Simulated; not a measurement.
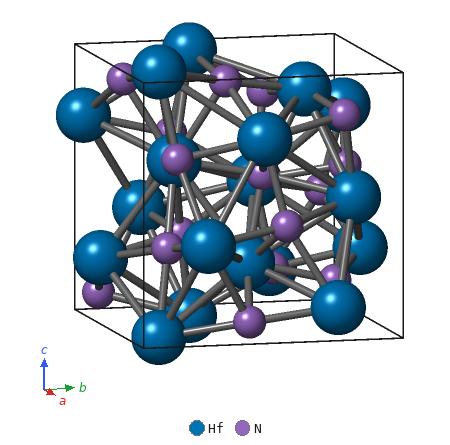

The image is a ball-and-stick drawing of a crystal, viewed slightly off an axis. The outline marks the conventional unit cell.

The composition is Hf$_{3}$N$_{4}$.

### What are the neighbours of N?

Six Hf in a distorted octahedral arrangement.

### What is the topology of the bonding, in broad terms?

The bonds build a three-dimensional framework.

The structure comes from a structure as deposited in the Crystallography Open Database. The cell was then strained or its atoms displaced on purpose. The atoms were relaxed in a fixed cell with the program, DFT, PBE, plane-wave PAW, scalar-relativistic.

At this level of theory the cell isn't at rest (compressed, at 21 GPa), so its distances can differ from those at equilibrium, the more so the softer the solid.

Cost: the run behind this (14 atoms in its input) took 32 s on 4 threads of Arm Neoverse V1, with a peak memory of 0.9 GiB. The host was shared, so the time is rough. The program was a development build.
